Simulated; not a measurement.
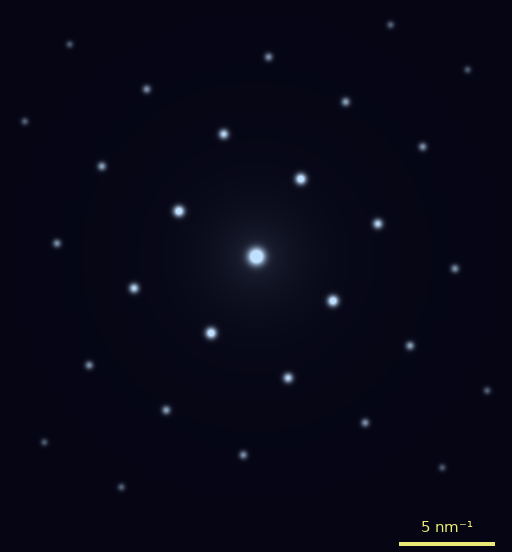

Simulated selected-area electron diffraction pattern (80 kV, kinematic approximation, thin crystal, B = 0.8 Å² for all atoms).

Phase: MgO, space group Fm-3m (No. 225), a = 4.25 Å. Structure: the geometry relaxed with the program, DFT PBE, scalar-relativistic, plane waves, PAW; the starting structure was generated, so it need not be a known form of this composition.

| atom | site | symmetry | x | y | z |
| --- | --- | --- | --- | --- | --- |
| Mg | 4a | m-3m | 0.0000 | 0.0000 | 0.0000 |
| O | 4b | m-3m | 0.5000 | 0.0000 | 0.0000 |

> Which low-index zone axis gives this pattern?

The spots form a square net with both shortest vectors at d = 2.13 Å, 90.0° apart. They index as 2 0 0 and 0 2 0, so the zone axis is [001] (or an equivalent direction of <001>).

> List the strongest reflections.

Strongest reflections with d > 0.80 Å, one of each family (|F|² from tabulated Gaussian fits of the electron scattering factors, times a small damping for the curvature of the Ewald sphere):

```tsv
hkl	d (Å)	I (strongest = 100)
2 0 0	2.127	100
2 2 0	1.504	44
4 0 0	1.063	15
4 2 0	0.951	10
```

Timing: a run of the PBE cell relaxation behind this (6 atoms in its input) took 24 s on one thread of Arm Neoverse V2, with a peak memory of 0.34 GiB. Launch command: `dft run input.yaml --threads 1 --pin off --max-ram 2560MiB --backend cpu --events-out ev --progress --plain --runs-dir out`. The host was shared with other jobs. The program was a development build.
